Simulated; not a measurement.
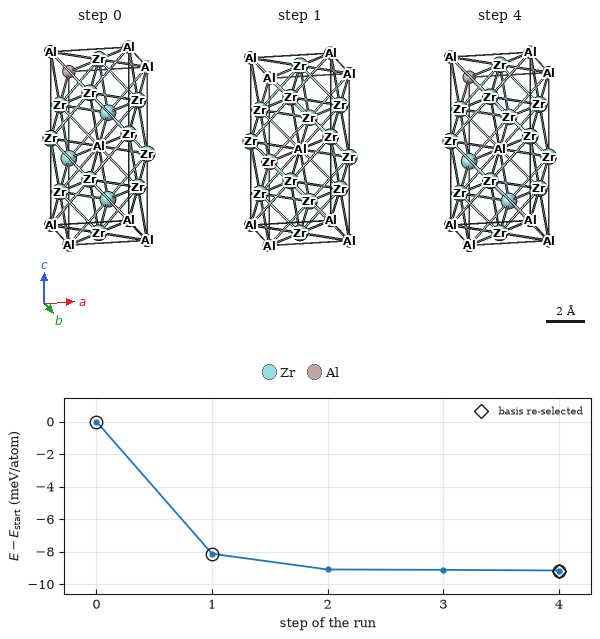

Frames of a relaxation of solid Zr3Al (built on the TiAl3 (D0_22)_139 type), marked on the history of the run. Style: ball-and-stick. Shown: the conventional cell (2 times the calculation's cell), from a free direction. Lengths and directions refer to the drawn axes.

Case: TiAl3 (D0_22) type (I4/mmm, No. 139).

Level of theory: DFT PBE, scalar-relativistic, plane waves, PAW. Set-up: plane-wave cutoff 420 eV; k-point mesh 16 × 16 × 16; occupations gaussian; smearing width 0.1 eV; no spin polarisation; cell and atoms relaxed; force threshold 0.01 eV/Å; at most 80 steps.

What happens along the run?

The atoms keep their places relative to the cell (all moves are under 0.005 Å). The volume changes by +0.3 %, with a = b 4.231 → 4.303 Å (+1.7 %), c 9.450 → 9.162 Å (−3.0 %). Among the contacts that change: Al–Zr 2.991 → 3.043 Å, Zr–Zr 2.991 → 3.043 Å, Al–Zr 3.171 → 3.143 Å, Zr–Zr 3.171 → 3.143 Å. The space group stays I4/mmm (No. 139). After 3 accepted moves (4 points after the start) the energy has fallen by 9.2 meV per atom. All forces vanish by symmetry, so only the cell relaxes. Pressure: 0.64 GPa at the start and −0.01 GPa at the end. The SCF was repeated once at an unchanged geometry on a basis and grid sized afresh for the cell, which shifted the energy by less than 0.05 meV per atom at most. The run took 2.6 min on 1 thread of Arm Neoverse V2, with other jobs on the host, peak memory 0.81 GiB. Energy changes below include the shifts from bases selected anew. From step 0 to 1: volume +1.1 %, energy −8.1 meV per atom. From step 1 to 4: volume −0.8 %, energy −1.0 meV per atom.
